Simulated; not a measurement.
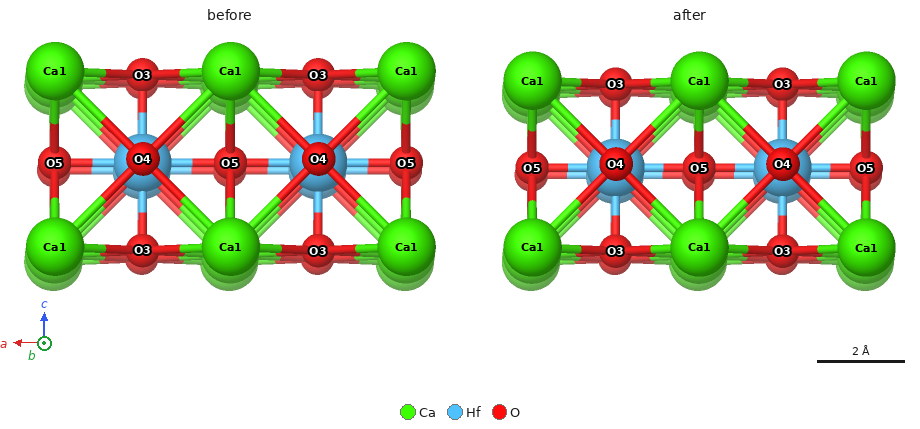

Left: solid CaHfO$_{3}$ (built on the cubic perovskite type) at its r2SCAN-relaxed geometry. Right: the same structure after one change, at the same scale. The picture is a ball-and-stick view of the cell of the calculation, repeated 2 × 2 × 1 with one cell outlined, seen from a free direction.

These are results of an electronic-structure code, DFT, PBE, plane waves, PAW, not measurements. Set-up: plane-wave cutoff 420 eV; k-point mesh 6 × 6 × 6; occupations fermi dirac; smearing width 0.02 eV; no spin polarisation.

### What distinguishes the right structure from the left one?

All lengths are scaled by −5.0 % (volume −14.3 %). The atoms were relaxed with r2SCAN under that strain, and this is a single point on that geometry.

### And its effect?

It costs 250 meV per atom. The pressure goes from 4.0 to 41.9 GPa. All forces vanish by symmetry. Among the bonded contacts that change: Ca–O 2.886 → 2.742 Å, Hf–O 2.041 → 1.939 Å. The space group stays Pm-3m (No. 221).

Cost: of two timed runs behind this (PBE single point; inputs of 5 atoms), the shorter took 1.7 s of wall time and the longer 1.9 s, on 2 threads of Arm Neoverse V1. The hosts were shared with other jobs. The program was a development build.
